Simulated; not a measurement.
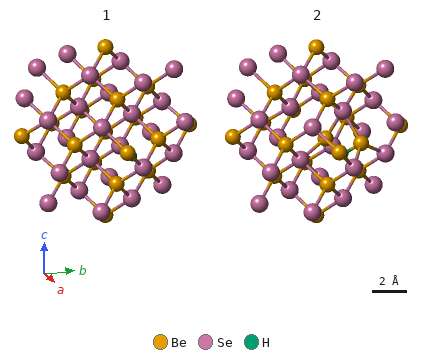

Two geometries of a defect cell of composition Be$_{32}$Se$_{32}$H (cell charge −1), drawn at one scale. One is the start of a relaxation, the other its converged end. Style: ball-and-stick. Shown: the atoms within 5.8 Å of the atom that moves most (axes of the cell of the calculation (origin shifted)), slightly off an axis.

Theory: DFT, PBEsol, PAW, plane waves. (plane-wave cutoff 420 eV; k-point mesh 1 × 1 × 1; mesh shifted by (0.25, 0.25, 0.25); no spin polarisation; atoms relaxed in a fixed cell; force threshold 0.03 eV/Å; at most 80 steps)

**Which one is relaxed?**

Structure 2 is the relaxed one. A Be atom moves most: 0.71 Å roughly along [1 1 −1]. Largest moves by element: Be 0.71 Å, Se 0.18 Å, H 0.14 Å. The cell stays as it was. Some distances before and after: Be–H 2.216 → 1.457 Å, Be–Se 2.223 → 2.879 Å, Be–Se 2.226 → 2.817 Å, Be–Se 2.275 → 2.182 Å. New near contacts form, among them: Be–H (2.21 → 1.47 Å), Be–H (2.22 → 1.46 Å). Among the angles between lasting bonds that change: Be–Se–Be 107.8° → 67.2°, Be–Se–Be 111.0° → 90.9°, Be–Se–Be 110.3° → 90.9°. Over 10 geometry steps the energy falls by 1.555 eV per cell of the calculation. Largest force component: 1.1 eV/Å at the start, 0.028 eV/Å at the end. The run took 8 s on 1 × NVIDIA GB200 with 8 threads of Arm Neoverse-V2, peak memory 1.9 GiB.

Limits of the set-up: the cell is charged, on a uniform background, and energies carry no finite-size correction.
